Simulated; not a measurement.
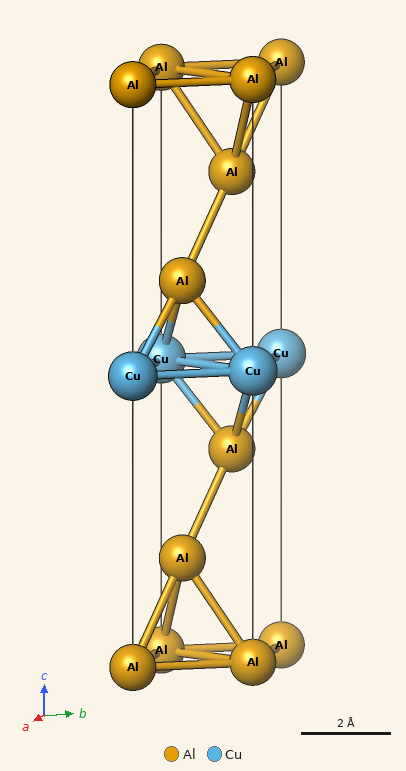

Ball-and-stick drawing of the structure, looking slightly off an axis. The wireframe shows the conventional unit cell. Cell: a = 2.84 Å, b = 2.84 Å, c = 13.37 Å, α = 90.00°, β = 90.00°, γ = 120.00°.

The cell started as a structure type filled with these elements by a generator (whether the compound takes this form wasn't checked). Earlier steps of the study, as a rule a relaxation of our own, may have changed the cell and positions, so they can lie some per cent off the listed ones. A calculation with the program used it as input.

### What can be read from this drawing?

Chemical formula Al₅Cu. The structure has P-3m1 (No. 164) symmetry and a primitive hexagonal lattice. There are 6 atoms in the cell: 5 Al, 1 Cu. Each Cu has six Al and six Cu in a distorted cuboctahedral arrangement (about 2.6 Å to Al, 2.8 Å to Cu). Al takes three kinds of site: 1a with twelve Al in a cuboctahedral arrangement at about 2.8 Å; 2d with twelve Al in a cuboctahedral arrangement at about 2.8 Å; 2d with nine Al and three Cu in a distorted cuboctahedral arrangement (about 2.8 Å to Al, 2.6 Å to Cu). The bonds build a three-dimensional framework.

Run with DFT PBE, scalar-relativistic, plane waves, PAW and these settings: an energy cutoff of 420 eV, the zone sampled with 18×18×4 points, Gaussian smearing of 0.1 eV, no spin polarisation.

### Does it come out as a metal, or with a gap?

No gap: in this calculation bands cross the Fermi level.

### How charged are the atoms, by the Bader scheme?

Al -0.03 to +0.46 e; Cu -0.89 e.

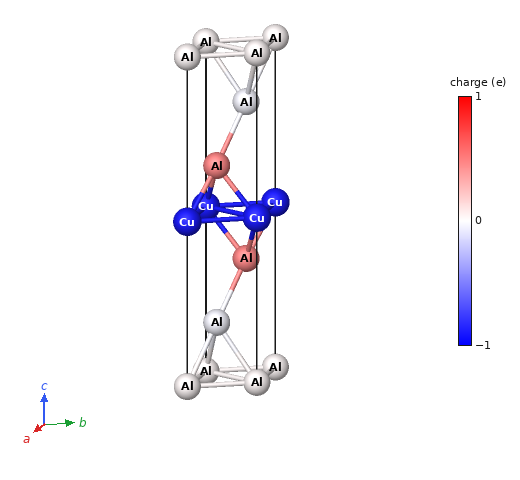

The atoms coloured by those charges. The run's cell of 6 atoms is drawn.

### Does this geometry sit at a stationary point of the energy?

Yes. All forces vanish to within 0.01 eV/Å. The pressure is 0.0 GPa, close to zero.

Time and hardware: the PBE single point behind this (6 atoms in its input) took 87 s (wall time) on one thread of Arm Neoverse V2, with a peak memory of 0.68 GiB. Launch command: `dft run input.yaml --threads 1 --pin off --max-ram 2560MiB --backend cpu --events-out ev --progress --plain --runs-dir out`. The host was shared with other jobs. The program was a development build.
